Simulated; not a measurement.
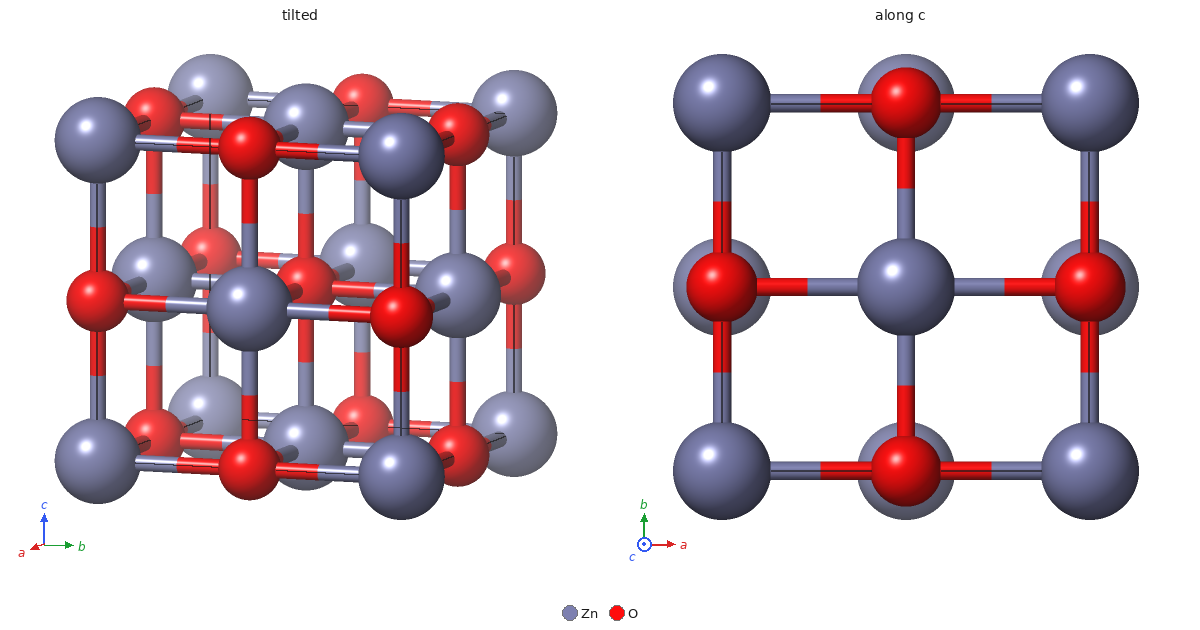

Crystal structure, ball-and-stick style, seen slightly off an axis and along the c axis. The outline marks the conventional unit cell.

ZnO, rock salt (NaCl type), space group Fm-3m (No. 225), a = 4.021 Å, b = 4.021 Å, c = 4.021 Å, α = 90.00°, β = 90.00°, γ = 90.00°. Provenance: a structure type filled with these elements by a generator (whether the compound takes this form wasn't checked). The cell was then strained or its atoms displaced on purpose. It was run through an electronic-structure code as a DFT input.

This one geometry was computed with an electronic-structure code (DFT, plane waves, PAW) at three levels of theory: PBE, HSE06 and r2SCAN. It was relaxed with r2SCAN and then strained.

### Which level gives the highest pressure at this volume, and what does that say about its equilibrium volume?

Highest: PBE (60.7 GPa), which points to the largest equilibrium volume. Lowest, with the smallest volume: r2SCAN (51.1 GPa). Levels within 0.5 GPa of each other can't be told apart.

### How does the band gap change with the level of theory?

PBE: a gap of 1.89 eV, indirect; r2SCAN: a gap of 2.55 eV, indirect; HSE06: a gap of 3.89 eV, indirect.

### Collect the results in a table.

| level | cutoff (eV) | k-mesh of the run's cell | gap (eV) | pressure (GPa) |
| --- | --- | --- | --- | --- |
| PBE | 420 | 10×10×10 | 1.89 | 60.7 |
| HSE06 | 420 | 8×8×8 | 3.89 | 51.9 |
| r2SCAN | 500 | 10×10×10 | 2.55 | 51.1 |

Gaps are taken on the k-mesh, the band path or extra points of each run.

Wall times with 2 atoms in the input: PBE single point, 0.36 s; r2SCAN single point, 0.82 s; HSE06 single point, 16 s. They ran on 4 threads (processor not recorded). The times give a sense of scale, and aren't a controlled comparison. The program was a development build.
